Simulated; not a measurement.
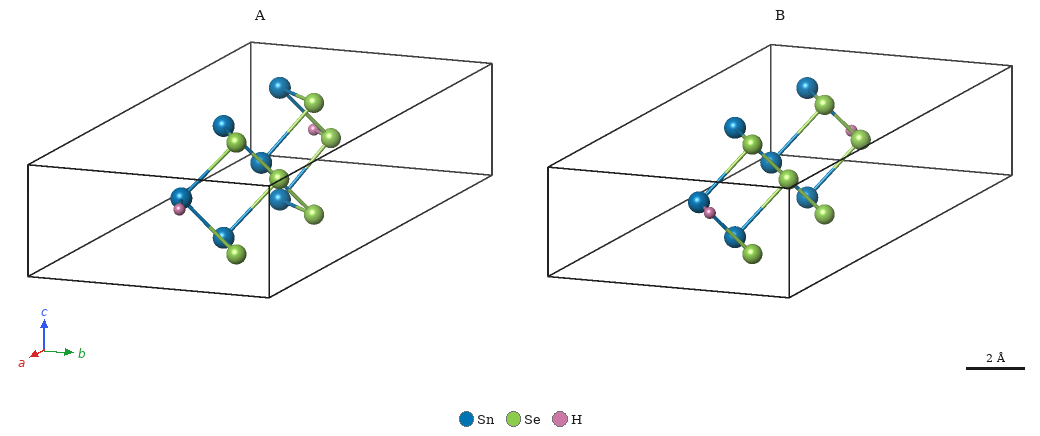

Two geometries of a wire of composition Sn$_{2}$HSe$_{2}$, drawn at one scale. One is the start of a relaxation, the other its converged end. The picture is a ball-and-stick view of the cell of the calculation, with the vacuum cut short, seen slightly off an axis.

These are results of an electronic-structure code, DFT PBE, scalar-relativistic, plane waves, PAW, not measurements. (plane-wave cutoff 420 eV; k-point mesh 1 × 1 × 14; occupations gaussian; smearing width 0.05 eV; no spin polarisation; cell relaxed at fixed a, b, alpha, beta, gamma; force threshold 0.02 eV/Å; at most 45 steps)

> Which of the two is the end point?

Structure A is the relaxed one. Case: zigzag ribbon, 4 formula units a period, edges capped with H. The energy falls by 0.192 eV per cell of the calculation in 18 accepted moves (19 points after the start). The largest force component goes from 0.75 to 0.01 eV/Å. The SCF was repeated once at an unchanged geometry on a basis and grid sized afresh for the cell, which shifted the energy by 1.4 meV per cell of the calculation at most. The atom that moves furthest relative to the centre of the atoms is an H atom (0.61 Å). By element the largest moves are H 0.61 Å, Sn 0.46 Å, Se 0.39 Å. Along the periodic axis the drawn cell goes c 3.914 → 3.998 Å (+2.1 %). Some distances before and after: Se–Sn 2.743 → 2.644 Å, Se–Sn 2.743 → 2.818 Å, Se–Sn 2.743 → 2.672 Å, H–Sn 1.720 → 1.782 Å. Bond angles that change, for instance: Sn–Se–Sn 91.0° → 82.8°, Sn–Se–Sn 91.0° → 85.0°, Se–Sn–Se 91.0° → 93.9°.

Cost: a run of the PBE cell relaxation behind this (10 atoms in its input) needed 9.4 min of wall time on 4 threads of Intel Xeon Platinum 8259CL (Skylake/Cascade Lake), with a peak memory of 2 GiB. Launch command: `dft run input.yaml --threads 4 --pin off --max-ram 11264MiB --backend cpu --events-out ev --progress --plain --runs-dir out`. The host was shared with other jobs. The program was a development build.
